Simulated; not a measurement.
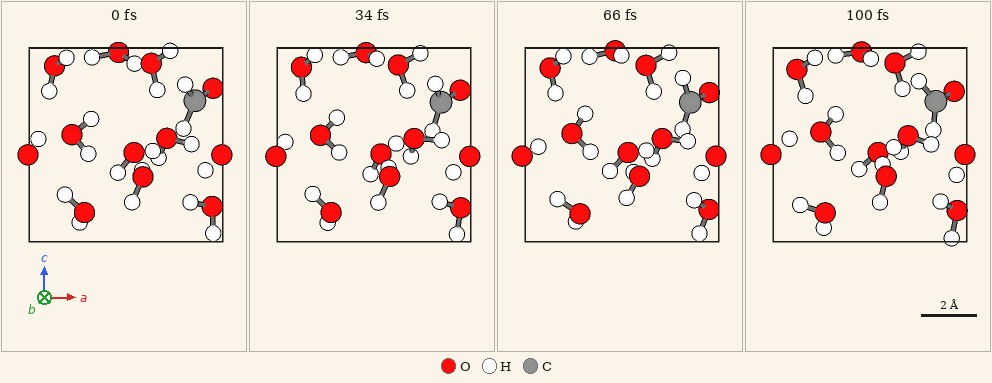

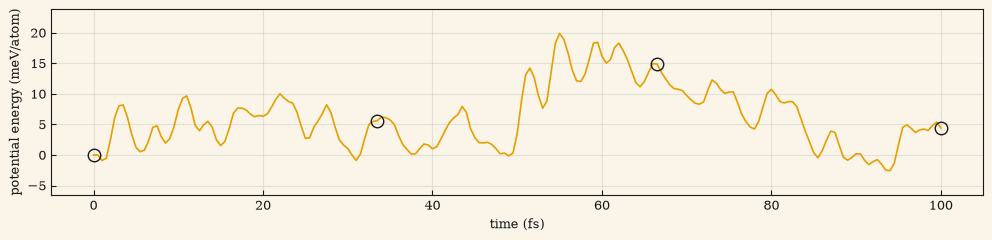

A Born-Oppenheimer molecular dynamics run of a periodic cell with 10 H2O + 1 H2CO at 0.967 g/cm³, 100 fs long. It starts from the last geometry of an earlier run, with fresh velocities. Frames and the history of the run. A ball-and-stick model of the simulation cell, seen along the b axis.

Method: DFT PBE, scalar-relativistic, plane waves, PAW. Run with plane-wave cutoff 420 eV; k-point mesh 1 × 1 × 1; Fermi-Dirac smearing 0.05 eV; Langevin thermostat (NVT); set temperature 400 K; time step 0.5 fs; friction 0.5 per fs.

Question: Describe the run.

Answer: The mean temperature in the second half is 402 K (standard deviation 58 K). The potential energy still changes at the end, so equilibrium isn't shown. The potential energy in the second half lies on average 8.3 meV per atom above the first frame. In the second half of the run the atoms are, in the root-mean-square, this far from where they began (common drift taken out): H 0.31 Å, O 0.13 Å, C 0.10 Å. The heavy atoms stay within a fraction of a molecule's size of their starting places; so short a run doesn't tell a liquid from a solid. The friction is so strong that the slow modes are overdamped, and the motion no longer resembles free dynamics.

Limits of the set-up: the periodic images lie only 7.1 Å apart, so the values are limited by the cell's size.

Cost: 3.6 min on 1 thread of Intel(R) Xeon(R) 6975P-C (Granite Rapids) (shared host), peak memory 0.53 GiB.
